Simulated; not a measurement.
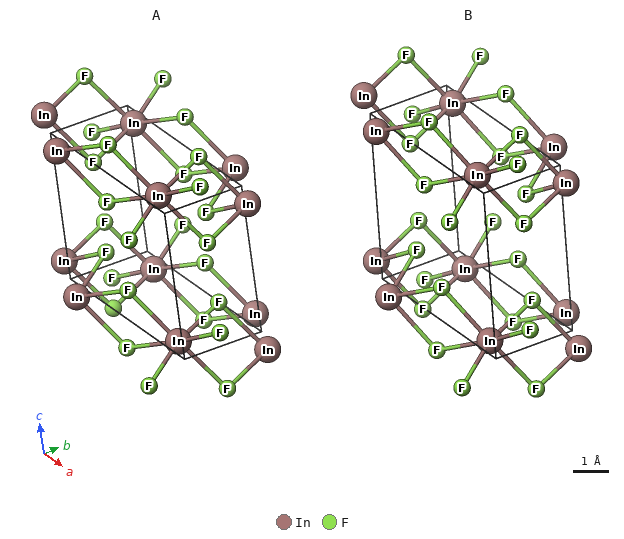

Two geometries of solid InF$_{3}$ (built on the AlCl3-12 type type), drawn at one scale. One is the start of a relaxation, the other its converged end. A ball-and-stick model of the cell of the calculation, seen slightly off an axis.

These are results of DFT, r2SCAN+rVV10, plane waves, PAW, not measurements. (plane-wave cutoff 500 eV; k-point mesh 6 × 6 × 6; occupations fermi dirac; smearing width 0.03 eV; no spin polarisation; cell and atoms relaxed; force threshold 0.01 eV/Å; at most 120 steps)

### Which one is relaxed?

Structure A is the relaxed one. The largest moves relative to the cell, 0.12 Å, are those of F atoms. In stays in place. Cell: a = b 5.741 → 5.752 Å (+0.2 %), c 5.020 → 4.460 Å (−11.2 %), α 100.7° → 102.5°, β 100.7° → 102.5°, γ 119.9° → 119.6°. Volume −12.9 %. Some distances before and after: F–In 2.097 → 2.088 Å. Bond angles that change, for instance: F–In–F 94.6° → 88.8°, F–In–F 94.9° → 89.9°, F–In–F 167.1° → 170.7°. The space group stays C2/m (No. 12). Over 7 accepted moves (8 points after the start) the energy falls by 0.114 eV per cell of the calculation. The largest force component goes from 0.071 to 0.004 eV/Å. Pressure: −1.61 GPa at the start and 0.01 GPa at the end. At 1 point the geometry stayed and the basis and grid were re-selected for the new cell (energy shift of 13.7 meV per cell of the calculation at most each time).

Timing: the r2SCAN+rVV10 relaxation behind this (8 atoms in its input) needed 3.8 min (wall time) on 4 threads of AMD EPYC (Zen 3), with a peak memory of 1.2 GiB. Command: `dft run input.yaml --threads 4 --pin off --max-ram 4608MiB --backend cpu --events-out ev --progress --plain --runs-dir out`. The host was shared with other jobs. The program was a development build.
